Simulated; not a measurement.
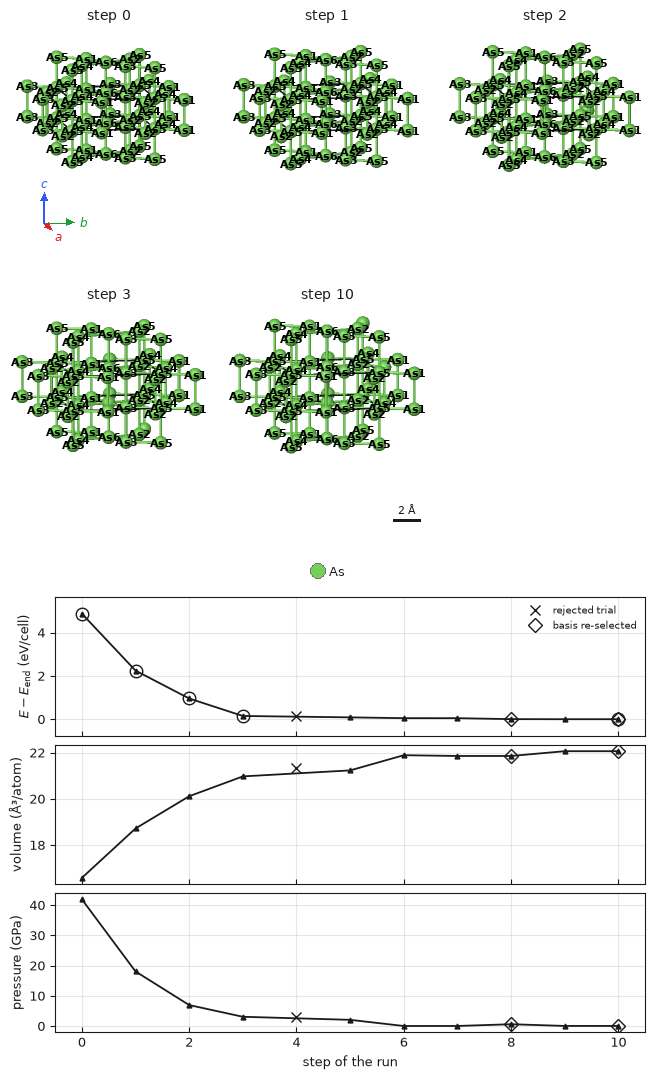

Frames of a relaxation of a crystal of As (a generated structure, set up in P4/mbm) (coarse preliminary run), marked on the history of the run. A ball-and-stick model of the cell of the calculation, seen slightly off an axis.

These are results of DFT PBE, scalar-relativistic, plane waves, PAW, not measurements.

The input:
```yaml
crystal:
  lattice:
    - [6.47329791, 0.0, 0.0]
    - [0.0, 6.47329791, 0.0]
    - [0.0, 0.0, 2.37365797]
  atoms:
    - { symbol: As, position: [0.17679539, 0.32320461, 0.0] }
    - { symbol: As, position: [0.32320461, 0.82320461, 0.0] }
    - { symbol: As, position: [0.82320461, 0.67679539, 0.0] }
    - { symbol: As, position: [0.67679539, 0.17679539, 0.0] }
    - { symbol: As, position: [0.0, 0.0, 0.0] }
    - { symbol: As, position: [0.5, 0.5, 0.0] }
basis:
  ecutwfc: 420
kpoints:
  mp_grid: { grid: [4, 4, 8] }
hamiltonian:
  xc: pbe
scf:
  occupations: { method: gaussian, width: 0.1 }
  lower_state_search: "off"
output:
  forces: true
  stress: true
  eigenvalues: true
relax:
  adjacent_minimum: "off"
  f_tol: 0.04
  max_steps: 70
  cell: { stress_tol: 0.4 }
```

Launched with:
```bash
dft run input.yaml --threads 1 --pin off --max-ram 2560MiB --backend cpu --events-out ev --progress --plain --runs-dir out
```

### What happens along the run?

The largest moves relative to the cell, 0.48 Å, are those of As1, As2, As3 and As4. As1 goes along [−1 1 0]. The drawn cell changes as follows: a = b 6.473 → 6.895 Å (+6.5 %), c 2.374 → 2.784 Å (+17.3 %); the volume changes by +33.1 %. Among the contacts that change: As1–As3 3.237 → 2.487 Å, As1–As1 2.374 → 2.784 Å, As1–As5 2.385 → 2.715 Å. Bond angles that change, for instance: As5–As2–As6 147.4° → 127.8°. The space group stays P4/mbm (No. 127). The energy falls by 4.875 eV per cell of the calculation in 7 accepted moves (10 points after the start). The largest force component goes from 1 to 0.0011 eV/Å. Pressure: 41.93 GPa at the start and 0.06 GPa at the end. The line search rejected the trial step at point 4 of the run, counted from 0. The SCF was repeated twice at an unchanged geometry on a basis and grid sized afresh for the cell, which shifted the energy by 44.2 meV per cell of the calculation at most. Energy changes below include the shifts from bases selected anew. From step 0 to 1: As atoms move most (0.06 Å), volume +12.9 %, energy −2.630 eV per cell of the calculation. From step 1 to 2: As atoms move most (0.21 Å), volume +7.5 %, energy −1.288 eV per cell of the calculation. From step 2 to 3: As atoms move most (0.20 Å), volume +4.3 %, energy −0.808 eV per cell of the calculation. From step 3 to 10: volume +5.2 %, energy −0.149 eV per cell of the calculation.

```json
{"step": "0", "E − E(0), meV/atom": "0.00", "largest force component, eV/Å": "1.0479", "pressure, GPa": "41.93", "volume, Å³/atom": "16.577", "note": ""}
{"step": "1", "E − E(0), meV/atom": "-438.36", "largest force component, eV/Å": "0.6674", "pressure, GPa": "18.08", "volume, Å³/atom": "18.718", "note": ""}
{"step": "2", "E − E(0), meV/atom": "-653.01", "largest force component, eV/Å": "0.4024", "pressure, GPa": "6.96", "volume, Å³/atom": "20.114", "note": ""}
{"step": "3", "E − E(0), meV/atom": "-787.65", "largest force component, eV/Å": "0.0147", "pressure, GPa": "3.09", "volume, Å³/atom": "20.973", "note": ""}
{"step": "4", "E − E(0), meV/atom": "-786.91", "largest force component, eV/Å": "0.6295", "pressure, GPa": "2.97", "volume, Å³/atom": "21.341", "note": "rejected"}
{"step": "5", "E − E(0), meV/atom": "-798.27", "largest force component, eV/Å": "0.0394", "pressure, GPa": "2.08", "volume, Å³/atom": "21.233", "note": ""}
{"step": "6", "E − E(0), meV/atom": "-804.47", "largest force component, eV/Å": "0.0496", "pressure, GPa": "0.04", "volume, Å³/atom": "21.891", "note": ""}
{"step": "7", "E − E(0), meV/atom": "-804.59", "largest force component, eV/Å": "0.0113", "pressure, GPa": "0.05", "volume, Å³/atom": "21.858", "note": ""}
{"step": "8", "E − E(0), meV/atom": "-811.96", "largest force component, eV/Å": "0.0119", "pressure, GPa": "0.63", "volume, Å³/atom": "21.858", "note": "same geometry, new basis"}
{"step": "9", "E − E(0), meV/atom": "-812.52", "largest force component, eV/Å": "0.0011", "pressure, GPa": "0.06", "volume, Å³/atom": "22.065", "note": ""}
{"step": "10", "E − E(0), meV/atom": "-812.55", "largest force component, eV/Å": "0.0011", "pressure, GPa": "0.06", "volume, Å³/atom": "22.065", "note": "same geometry, new basis"}
```

Timing: the PBE cell relaxation behind this (6 atoms in its input) took 2.4 min of wall time on one thread of Arm Neoverse V1, with a peak memory of 0.46 GiB. The host was shared, and the program was a development build.
